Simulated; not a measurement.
System: NaCl, space group P6_3/mmc (No. 194) (cell built by us, not taken from a database).

Starting cell:
```xyz
4
Lattice="4.7816 0.0000 0.0000 -2.3908 4.1410 0.0000 0.0000 0.0000 5.6569" Properties=species:S:1:pos:R:3 pbc="T T T"
Na    2.3908    1.3803    0.0000
Na    0.0000    2.7606    2.8285
Cl    2.3908    1.3803    2.8285
Cl    0.0000    2.7606    5.6569
```

Method: harmonic phonon frequencies at the irreducible points of a q mesh with atoms at rest in the given cell, q in fractions of the reciprocal cell vectors, no long-range term at q = 0, imaginary frequencies are negative, the first points where there are many; plane waves with PAW datasets. Level: PBE, no spin polarisation.

- wave cutoff: 420 eV
- k mesh: 6×6×4
- occupations: fixed
- pressure: 0 GPa
- phonon method: linear response
- q mesh: 2×2×1

Describe the result: the phonon frequencies at several wave vectors (in fractions of the reciprocal vectors of the given cell).

No frequency is imaginary, so the structure is stable to these displacements at the wave vectors computed. The highest mode among the wave vectors computed lies at 183.9 cm⁻¹, at (0 −0.5 0) (at the zone centre itself the field of polar modes is left out).

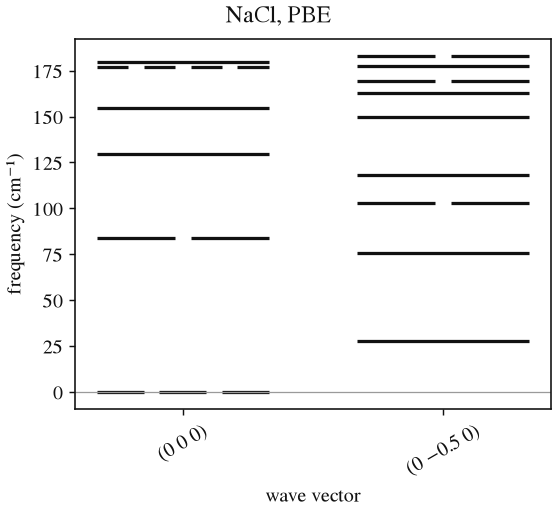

Imaginary frequencies are drawn as negative.

Keep in mind: structure snapped to symmetry.

The PBE phonon run behind this took 2.5 min of wall time on one thread of Arm Neoverse V1, with a peak memory of 0.75 GiB. The command was `dft run input.yaml --threads 1 --pin off --max-ram 2560MiB --backend cpu --events-out ev --progress --plain --runs-dir out`. The host was shared, so the time is rough. The program was a development build.
